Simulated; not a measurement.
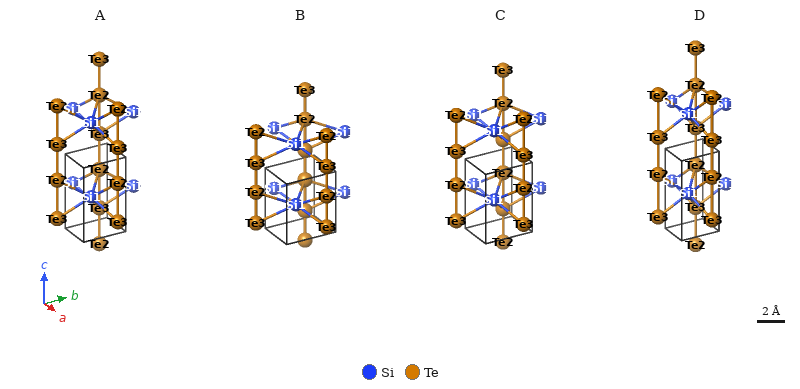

4 geometries from one relaxation of a crystal of SiTe₂ (a generated structure, set up in P-6m2) (coarse preliminary run), in shuffled order. Style: ball-and-stick. Shown: the cell of the calculation, repeated 1 × 1 × 2 with one cell outlined, slightly off an axis.

All numbers below come from an electronic-structure code, DFT PBE, scalar-relativistic, plane waves, PAW. Set-up: plane-wave cutoff 420 eV; k-point mesh 6 × 6 × 4; occupations gaussian; smearing width 0.1 eV; no spin polarisation; cell and atoms relaxed; force threshold 0.04 eV/Å; at most 70 steps.

Order the frames from highest to lowest energy.

Answer. B, C, A, D. They are steps 0, 3, 5, 14, at +1844 meV per atom, +627 meV per atom, +156 meV per atom relative to the last. After 12 accepted moves (14 points after the start) the energy has fallen by 1844 meV per atom. Largest force component: 1.9 eV/Å at the start, 0.021 eV/Å at the end. The pressure goes from 13.44 to −0.03 GPa. The SCF was repeated twice at an unchanged geometry on a basis and grid sized afresh for the cell, which shifted the energy by 19.8 meV per atom at most. The largest moves relative to the cell, 0.071 Å, are those of Te2 and Te3. Te2 goes along +c. Si stays in place. The volume changes by −23.2 %, with a = b 5.493 → 4.189 Å (−23.7 %), c 4.713 → 6.220 Å (+32.0 %). Near-neighbour distances that change, for instance: Te2–Te3 2.408 → 3.320 Å, Te2–Te3 (another image) 2.305 → 2.901 Å, Si1–Te2 3.392 → 2.933 Å. The space group stays P-6m2 (No. 187). The run took 60 s on 1 thread of AMD EPYC 7B13 (Zen 3) (shared host), peak memory 0.4 GiB.
